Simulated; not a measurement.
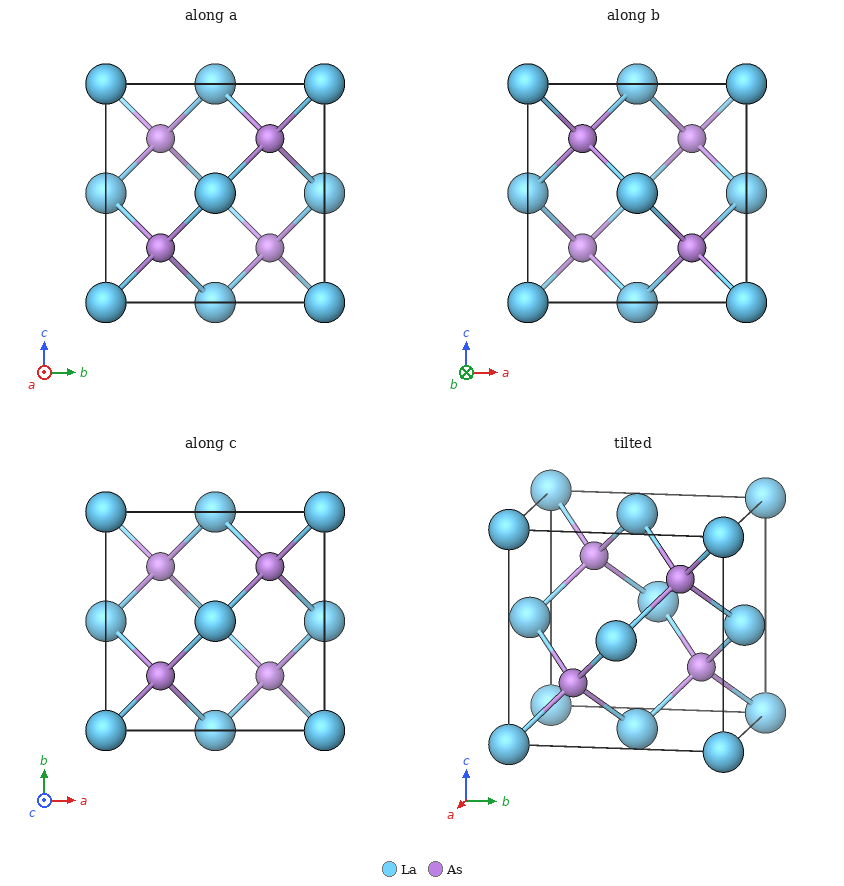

Drawn in the ball-and-stick manner and seen along the a axis, along the b axis, along the c axis and slightly off an axis. The parallelepiped is the conventional unit cell.

Lattice parameters: a = 6.808 Å, b = 6.808 Å, c = 6.808 Å, α = 90.00°, β = 90.00°, γ = 90.00°. Put a along x and b in the xy plane.

From the views, write a POSCAR file.

```
La As
1.0
     6.808    0.000    0.000
     0.000    6.808    0.000
     0.000    0.000    6.808
La As
4 4
Direct
  0.0000 0.0000 0.0000
  0.0000 0.5000 0.5000
  0.5000 0.0000 0.5000
  0.5000 0.5000 0.0000
  0.2500 0.2500 0.7500
  0.2500 0.7500 0.2500
  0.7500 0.2500 0.2500
  0.7500 0.7500 0.7500
```

The structure was taken from a structure type filled with these elements by a generator (whether the compound takes this form wasn't checked). Earlier steps of the study, as a rule a relaxation of our own, may have changed the cell and positions, so they can lie some per cent off the listed ones. It was run through an electronic-structure code as a DFT input.

The PBE single point behind this (4 atoms in its input) took 9.1 s (wall time) on 2 threads of Arm Neoverse V1, with a peak memory of 0.46 GiB. The host was shared with other jobs. The program was a development build.
